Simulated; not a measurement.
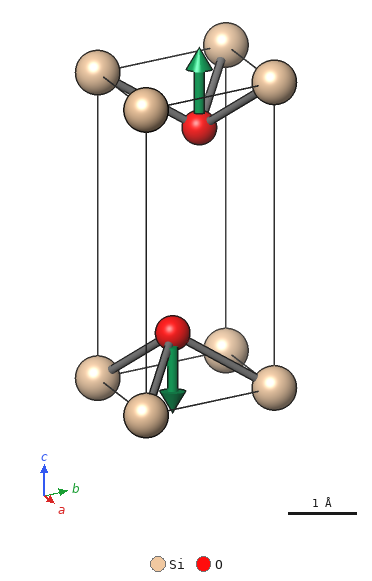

One vibrational mode of solid SiO$_{2}$ (a generated structure) at the zone centre. The green arrows give the relative displacements of the atoms. Style: ball-and-stick. Shown: the cell of the calculation, slightly off an axis.

These are results of DFT PBE+D3(BJ), scalar-relativistic, plane waves, PAW, not measurements. Set-up: plane-wave cutoff 420 eV; k-point mesh 12 × 12 × 6; occupations fixed; no spin polarisation.

Frequencies are those without the non-analytic (LO–TO) term.

Q: What mode is this, and where does it lie in the spectrum?

A: This is the A₁g mode at 693 cm⁻¹, optical level 3 of 4, counted from below, Raman-active by symmetry. The Si atoms stay at rest; all motion is along c; atoms of one kind move against one another, with no net shift of their sublattice.

Time and hardware: the PBE+D3(BJ) phonon run behind this took 2.3 min on one thread of Intel Xeon 6975P-C (Granite Rapids), with a peak memory of 0.83 GiB. The host was shared with other jobs. The program was a development build.
